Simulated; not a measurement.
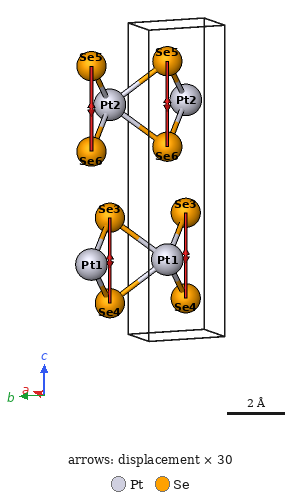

A relaxation of crystalline PtSe$_{2}$ (built on the 2H (MoS2) bulk type). The starting structure is drawn; red arrows show the displacements (the part carried along by the change of the cell is left out), 30 times their true length.

A ball-and-stick model of the cell of the calculation, repeated 1 × 2 × 1 with one cell outlined, seen from a free direction.

All numbers below come from DFT, r2SCAN+rVV10, plane waves, PAW. (plane-wave cutoff 500 eV; k-point mesh 12 × 12 × 2; occupations fermi dirac; smearing width 0.02 eV; no spin polarisation; cell and atoms relaxed; force threshold 0.005 eV/Å)

Which element moves most?

Answer. Selenium: up to 0.060 Å, against 0.000 Å for platinum.

What happened in the run?

Answer. The largest moves relative to the cell, 0.060 Å, are those of Se3, Se4, Se5 and Se6. Se3 goes along −c. Pt stays in place. The volume changes by +3.2 %, with a = b 3.581 → 3.597 Å (+0.4 %), c 10.995 → 11.255 Å (+2.4 %). Near-neighbour distances that change, for instance: Pt1–Se3 2.560 → 2.553 Å. The space group stays P6_3/mmc (No. 194). The energy falls by 6.3 meV per atom in 2 accepted moves (4 points after the start). Largest force component: 0.28 eV/Å at the start, 0.0013 eV/Å at the end. Pressure: 0.36 GPa at the start and 0.01 GPa at the end. The line search rejected the trial step at point 1 of the run, counted from 0. The SCF was repeated once at an unchanged geometry on a basis and grid sized afresh for the cell, which shifted the energy by 0.1 meV per atom at most.

A run of the r2SCAN+rVV10 relaxation behind this (6 atoms in its input) took 63 s (wall time) on 2 threads of AMD EPYC 7R13 (Zen 3), with a peak memory of 1.2 GiB. Command: `dft run input.yaml --threads 2 --pin off --max-ram 20275MiB --backend cpu --events-out ev --progress --plain --runs-dir out`. The host was shared, so the time is rough. The program was a development build.
